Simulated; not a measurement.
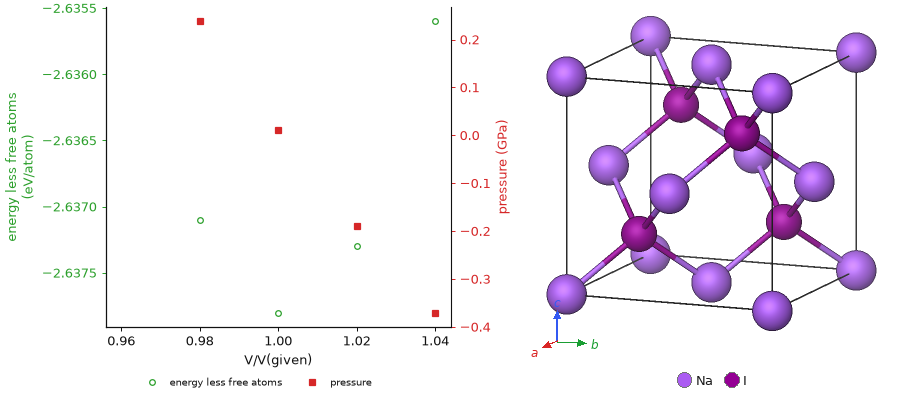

The figure shows the energy less free atoms and pressure against V/V(given) for NaI, space group F-43m (No. 216) (cell built by us, not taken from a database). The conventional cell is drawn beside the plot.

Cell as given: a = 5.065 Å, b = 5.065 Å, c = 5.065 Å, α = 60.00°, β = 60.00°, γ = 60.00°; 2 atoms.

Calculation: periodic Kohn-Sham DFT of a crystal at fixed atoms, scaled to the stated factor times the given cell; pressure positive in compression, energy less spherical unpolarised free atoms. Level: PBE.

```csv
setting,value
method,all-electron LAPW
relativity,scalar
k mesh,10×10×10
occupations,Fermi–Dirac
smearing width,0.05 eV
basis error target,1 (meV/atom)
nucleus,Gaussian
```

V(given) is 45.94 Å³/atom.

The point at V/V(given) 0.96 is left out of the plot. What does the calculation give there?

```
V/V(given)  energy less free atoms (eV/atom)  pressure (GPa)
      0.96                           -2.6350           0.489
```

Limits of the calculation: no spin-orbit coupling on heavy atoms.

Run times: 5 timed runs behind this (inputs of 2 atoms) took 9.9 to 15 s of wall time each (median 11 s), on one thread (processor not recorded). The program was a development build.
